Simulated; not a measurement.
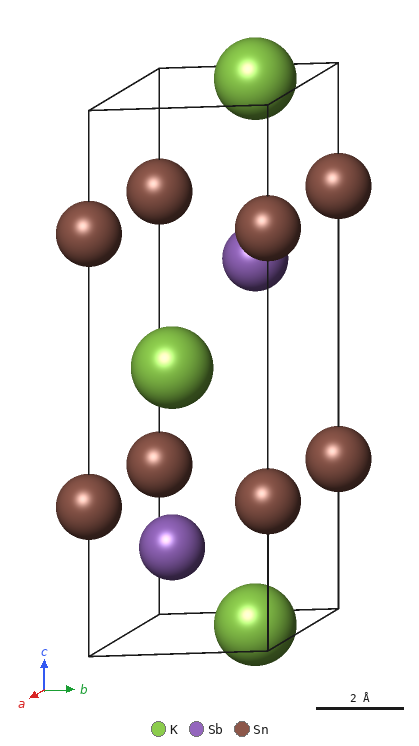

A spheres-only rendering, viewed slightly off an axis. The conventional unit cell is outlined; an atom on or near a face, edge or corner is repeated at each equivalent position. Cell: a = 4.19 Å, b = 4.19 Å, c = 13.11 Å, α = 90.00°, β = 90.00°, γ = 120.00°.

Where the cell comes from: a generated cell, made by putting these elements into a known structure type (the compound may or may not exist in this form). No relaxation was applied. It was run through an electronic-structure code as a DFT input.

**Give a description of the structure.**

The material is KSnSb. The symmetry is that of P6_3mc (No. 186), on a primitive hexagonal lattice. Counting shared atoms by their share gives 2 K, 2 Sn, 2 Sb, or 6 atoms. Around each K lie three Sb in a trigonal pyramidal arrangement at about 3.3 Å. Sb is linked to three K and three Sn in a distorted octahedral arrangement (about 3.3 Å to K, 2.8 Å to Sn). Sn is coordinated by three Sb in a trigonal pyramidal arrangement at about 2.8 Å.

Method used: DFT, PAW plane waves, r2SCAN. It ran with plane-wave cutoff 500 eV, the zone sampled with 7×7×2 points, cold smearing of 0.016 eV, no spin polarisation.

**Metal or not?**

A semiconductor at this level, with a gap of 0.91 eV on the k-mesh.

**What charge does Bader's analysis assign to each element?**

K +0.74 e; Sn 0.00 e; Sb -0.74 e.

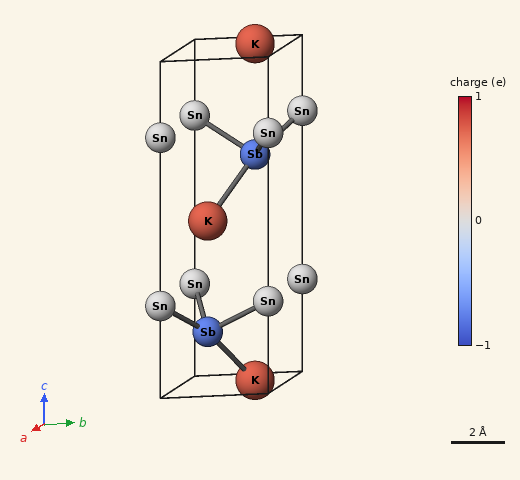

The atoms coloured by those charges. The run's cell of 6 atoms is drawn.

**Is the structure in equilibrium?**

No. The largest force is 1.37 eV/Å, on Sn. The pressure is 5.6 GPa, so the cell would expand.

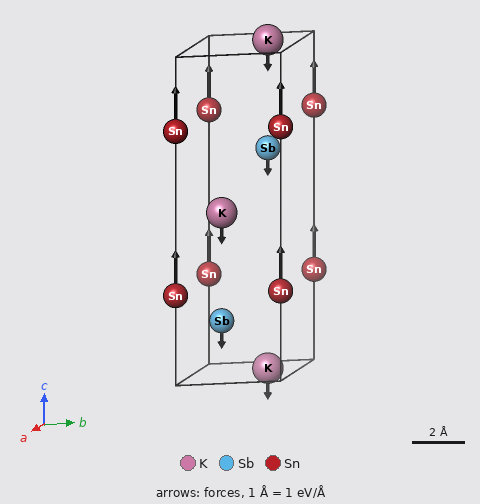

The forces as arrows. The run's cell of 6 atoms is drawn.

The run behind this (6 atoms in its input) took 73 s on one thread (processor not recorded). The program was a development build.
